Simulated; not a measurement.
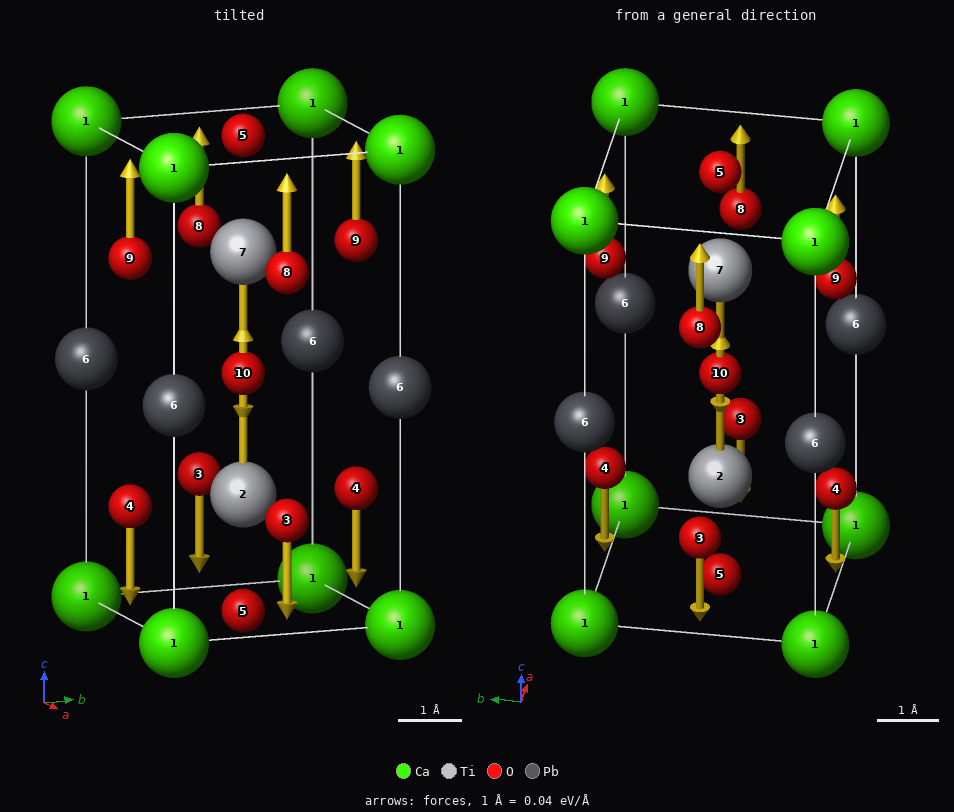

An orthographic spheres-only view of the structure, slightly off an axis and from a general direction. Thin lines show the simulation cell, with boundary atoms drawn in all their periodic places. The arrows are the computed forces on the atoms.

System: CaTi2PbO6. The calculation used DFT, PBE with spin-orbit coupling, plane waves, PAW, with a cutoff energy of 420 eV, a 6×6×4 k-point grid, no moments seeded, so the run stays non-magnetic, spinor wavefunctions.

Q: Are the forces small enough to call this converged?

A: No. The atoms still feel forces of up to about 0.093 eV/Å, above a usual threshold of 0.01 to 0.03 eV/Å.

Q: On which atom is the force largest?

A: Ti2 and Ti7, about 0.093 eV/Å.

It goes back to a structure type filled with these elements by a generator (whether the compound takes this form wasn't checked). Earlier steps of the study, as a rule a relaxation of our own, may have changed the cell and positions, so they can lie some per cent off the listed ones. It went into a calculation with the program.

Cost: the run behind this (10 atoms in its input) took 62 s on 4 threads of Arm Neoverse N1, with a peak memory of 1.4 GiB. Command: `dft run input.yaml --threads 4 --pin off --max-ram 6451MiB --backend cpu --events-out ev --progress --plain --runs-dir out`. The host was shared with other jobs. The program was a development build.
